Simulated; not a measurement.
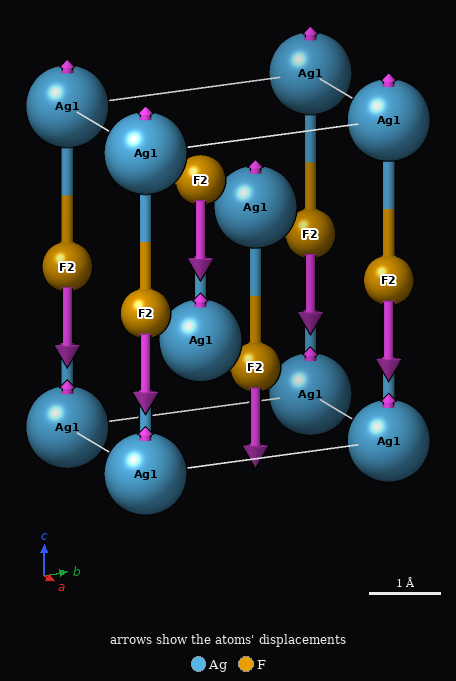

One vibrational mode of solid AgF (a generated structure) at the zone centre. Displacements are drawn as pink arrows; their common scale and sign are arbitrary. A ball-and-stick model of the conventional cell (3 times the calculation's cell), seen slightly off an axis. Lengths and directions refer to the drawn axes.

These are results of DFT PBE, scalar-relativistic, plane waves, PAW, not measurements. Set-up: plane-wave cutoff 420 eV; k-point mesh 18 × 18 × 18; occupations fermi dirac; smearing width 0.15 eV; no spin polarisation.

The frequencies depend somewhat on the k-mesh and the smearing.

What mode is this, and where does it lie in the spectrum?

This is the A₂u mode at 308 cm⁻¹, the highest optical level, infrared-active by symmetry. The F sublattice moves against the Ag sublattice, along c; of the bonds it mainly stretches Ag–F, some lengthening while others shorten; the kinetic energy is shared as F 85 %, Ag 15 %. In this calculation the crystal has no gap, so free carriers would screen its infrared response.

Cost: the PBE phonon run behind this needed 5.9 min (wall time) on one thread of Intel Xeon Platinum 8488C (Sapphire Rapids), with a peak memory of 1.6 GiB. The host was shared, so the time is rough. The program was a development build.
